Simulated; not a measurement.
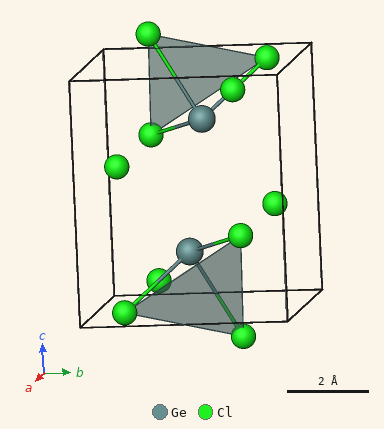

Crystal structure, polyhedral style, seen slightly off an axis. Thin lines show the simulation cell, with boundary atoms drawn in all their periodic places. Some neighbours outside the box are added.

Input used:
```yaml
crystal:
  lattice:
    - [4.3474662616, 0.0091162651, 0.016070375]
    - [2.1153756795, 5.7468386285, 0.0168857208]
    - [1.3443626154, 0.8677241629, 6.4414702024]
  atoms:
    - { symbol: Ge, position: [0.7756066481, 0.5043542784, 0.2669228557] }
    - { symbol: Ge, position: [0.2243933519, 0.4956457216, 0.7330771443] }
    - { symbol: Cl, position: [0.9661676256, 0.7845898899, 0.3487379656] }
    - { symbol: Cl, position: [0.6934512948, 0.7302942426, 0.906358462] }
    - { symbol: Cl, position: [0.3065487052, 0.2697057574, 0.093641538] }
    - { symbol: Cl, position: [0.0338323744, 0.2154101101, 0.6512620344] }
basis:
  ecutwfc: 420
kpoints:
  mp_grid: { grid: [6, 4, 4] }
  band_path:
    path:
      - [[0.0, 0.0, 0.0], [0.0, 0.0, -0.5]]
      - [[0.0, -0.5, 0.0], [0.0, 0.0, 0.0], [-0.5, 0.0, 0.0]]
      - [[-0.5, -0.5, -0.5], [0.0, 0.0, 0.0], [-0.5, -0.5, 0.0]]
      - [[-0.5, 0.0, -0.5], [0.0, 0.0, 0.0], [0.0, -0.5, -0.5]]
    npoints: 14
hamiltonian:
  xc: pbe
  dispersion: d3bj
scf:
  occupations: { method: gaussian, width: 0.02 }
  n_extra_bands: 15
output:
  forces: true
  stress: true
  eigenvalues: true
  populations: true
  dos: { projected: true, de: 0.02, nscf_kmesh: { grid: [9, 6, 6] } }
  bader: true
  write_density: true
  write_potential: true
  elf: true
  volumetric_format: npy
```
Run as:
```sh
dft run input.yaml --threads 1 --pin off --max-ram 3072MiB --backend cpu --events-out ev --progress --plain --runs-dir out
```

Run with an electronic-structure code, DFT PBE+D3(BJ), scalar-relativistic, plane waves, PAW and these settings: wavefunction cutoff 420 eV, a 6×4×4 mesh of k-points, Gaussian smearing of 0.02 eV, no spin polarisation.

> Does it come out as a metal, or with a gap?

An insulator at this level, with a gap of 3.02 eV, indirect; the smallest direct gap is 3.31 eV.

> Give the pressure and its sign.

The computed pressure is 0.0 GPa, close to zero.

Origin of the cell: a structure type filled with these elements by a generator (whether the compound takes this form wasn't checked). Earlier steps of the study may have refined or changed the cell and positions. It went into a calculation with the program.

Run time: the PBE+D3(BJ) single point behind this (6 atoms in its input) took 2.2 min of wall time on one thread of Arm Neoverse V2, with a peak memory of 0.82 GiB. The host was shared, and the program was a development build.
